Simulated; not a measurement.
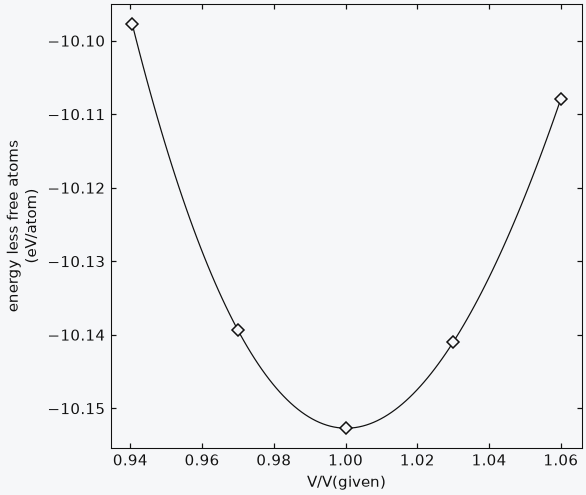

Plotted: energy less free atoms against V/V(given) for Re, space group Pm-3m (No. 221).

The given structure:
```cif
data_structure
_symmetry_space_group_name_H-M 'P 1'
_symmetry_Int_Tables_number 1
_cell_length_a 2.5803
_cell_length_b 2.5803
_cell_length_c 2.5803
_cell_angle_alpha 90.000
_cell_angle_beta 90.000
_cell_angle_gamma 90.000
_cell_volume 17.18
loop_
_atom_site_label
_atom_site_type_symbol
_atom_site_fract_x
_atom_site_fract_y
_atom_site_fract_z
_atom_site_occupancy
Re1 Re 0.00000 0.00000 0.00000 1
```

Calculation: periodic Kohn-Sham DFT of a crystal at fixed atoms, scaled to the stated factor times the given cell; pressure positive in compression, energy less spherical unpolarised free atoms. Level: PBE.

```json
{"setting": "method", "value": "all-electron LAPW"}
{"setting": "relativity", "value": "scalar"}
{"setting": "k mesh", "value": "12×12×12"}
{"setting": "occupations", "value": "Fermi–Dirac"}
{"setting": "smearing width", "value": "0.08 eV"}
{"setting": "basis error target", "value": "0.5 (meV/atom)"}
{"setting": "nucleus", "value": "Gaussian"}
```

V(given) is 17.18 Å³/atom.

From this curve and the settings, what does the calculation give for the pressure at the same points?

The pressure falls from 18.2 GPa at V/V(given) 0.941 to −13.3 GPa at 1.060, and changes sign near 1.000.

| V/V(given) | pressure (GPa) |
| --- | --- |
| 0.941 | 18.2 |
| 0.970 | 8.5 |
| 1.000 | 0.0 |
| 1.030 | −7.1 |
| 1.060 | −13.3 |

Caveats: no spin-orbit coupling on heavy atoms.

Timing: 5 timed runs behind this took 11 to 18 s of wall time each (median 12 s), on one thread of Arm Neoverse V2. Launch command: `dft run input.yaml --threads 1 --pin off --max-ram 2048MiB --backend cpu --events-out ev --progress --plain --runs-dir out`. The hosts were shared with other jobs. The program was a development build.
